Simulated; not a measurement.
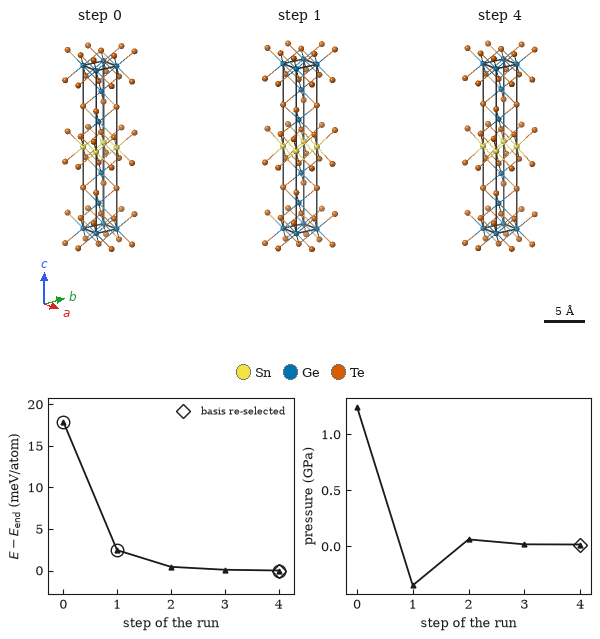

Frames of a relaxation of solid SnGe$_{5}$Te$_{6}$ (a generated structure, set up in P-3m1) (coarse preliminary run), marked on the history of the run. A ball-and-stick model of the cell of the calculation, seen slightly off an axis.

All numbers below come from DFT PBE, scalar-relativistic, plane waves, PAW. (plane-wave cutoff 420 eV; k-point mesh 6 × 6 × 1; occupations gaussian; smearing width 0.1 eV; no spin polarisation; cell and atoms relaxed; force threshold 0.04 eV/Å; at most 70 steps)

### Describe the path.

The largest moves relative to the cell, 0.22 Å, are those of Te atoms. Largest moves by element: Te 0.22 Å, Ge 0.17 Å. Sn stays in place. The drawn cell changes as follows: a = b 4.277 → 4.293 Å (+0.4 %), c 20.952 → 21.194 Å (+1.2 %); the volume changes by +1.9 %. Near-neighbour distances that change, for instance: Sn–Te 3.024 → 3.178 Å, Ge–Te 3.024 → 3.011 Å. Among the angles between lasting bonds that change: Te–Sn–Te 90.0° → 85.0°, Te–Sn–Te 90.0° → 95.0°, Sn–Te–Sn 90.0° → 85.0°. The space group stays P-3m1 (No. 164). Over 3 accepted moves (4 points after the start) the energy falls by 17.9 meV per atom. Largest force component: 0.84 eV/Å at the start, 0.0079 eV/Å at the end. The pressure goes from 1.25 to 0.02 GPa. The SCF was repeated once at an unchanged geometry on a basis and grid sized afresh for the cell, which shifted the energy by 0.1 meV per atom at most. The run took 3 min on 1 thread of Intel(R) Xeon(R) Processor @ 2.50GHz (Skylake/Cascade Lake), with other jobs on the host, peak memory 0.75 GiB. Energy changes below include the shifts from bases selected anew. From step 0 to 1: Te atoms move most (0.20 Å), volume +2.8 %, energy −15.5 meV per atom. From step 1 to 4: Te atoms move most (0.10 Å), volume −0.9 %, energy −2.5 meV per atom.

| step | E − E(0), meV/atom | largest force component, eV/Å | pressure, GPa | volume, Å³/atom | note |
| --- | --- | --- | --- | --- | --- |
| 0 | 0.00 | 0.8398 | 1.25 | 27.658 |  |
| 1 | -15.48 | 0.1551 | -0.35 | 28.442 |  |
| 2 | -17.49 | 0.0520 | 0.06 | 28.164 |  |
| 3 | -17.84 | 0.0079 | 0.02 | 28.192 |  |
| 4 | -17.93 | 0.0079 | 0.02 | 28.192 | same geometry, new basis |
